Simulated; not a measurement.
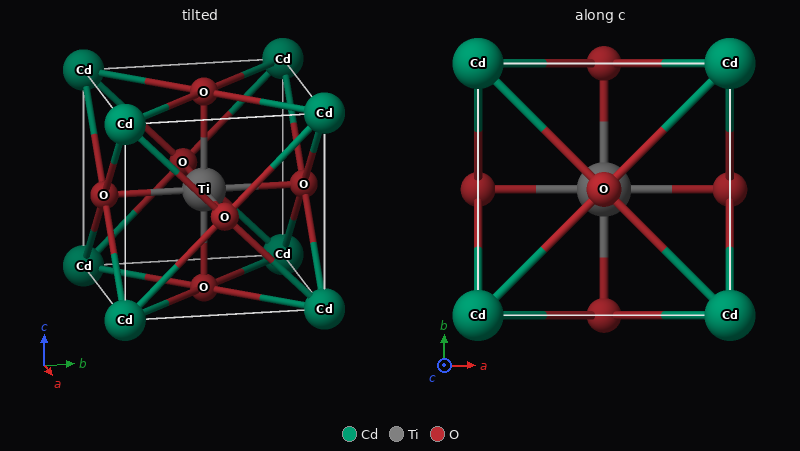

The crystal in a ball-and-stick representation, seen slightly off an axis and along the c axis. The conventional unit cell is outlined; an atom on or near a face, edge or corner is repeated at each equivalent position.

TiCdO₃, cubic perovskite, space group Pm-3m (No. 221), a = 3.844 Å, b = 3.844 Å, c = 3.844 Å, α = 90.00°, β = 90.00°, γ = 90.00°. Starting structure: a structure type filled with these elements by a generator (whether the compound takes this form wasn't checked). Earlier steps of the study may have refined or changed the cell and positions. A calculation with the program used it as input.

This one geometry was computed with an electronic-structure code (DFT, plane waves, PAW) at three levels of theory: PBE, HSE06 and r2SCAN. It was relaxed beforehand with r2SCAN.

Q: Which level gives the highest pressure at this volume, and what does that say about its equilibrium volume?

A: Highest: PBE (5.6 GPa), which points to the largest equilibrium volume. Lowest, with the smallest volume: HSE06 (-1.5 GPa). Levels within 0.5 GPa of each other can't be told apart.

Q: How does the band gap change with the level of theory?

A: PBE: a gap of 0.07 eV, indirect; r2SCAN: a gap of 0.64 eV, indirect; HSE06: a gap of 1.50 eV, indirect.

Q: Collect the results in a table.

A:
| level | cutoff (eV) | k-mesh of the run's cell | gap (eV) | pressure (GPa) |
| --- | --- | --- | --- | --- |
| PBE | 420 | 6×6×6 | 0.07 | 5.6 |
| HSE06 | 420 | 4×4×4 | 1.50 | -1.5 |
| r2SCAN | 500 | 6×6×6 | 0.64 | 0.0 |

Gaps are taken on the k-mesh, the band path or extra points of each run.

Wall time of the runs with 5 atoms in the input: PBE single point, 2.9 s; r2SCAN single point, 6.9 s; HSE06 single point, 73 s. They ran on 2 threads of Arm Neoverse N1. Launch command: `dft run input.yaml --threads 2 --pin off --max-ram 2211MiB --backend cpu --events-out ev --progress --plain --runs-dir out`. This isn't a like-for-like benchmark. The hosts were shared, so the times are rough. The program was a development build.
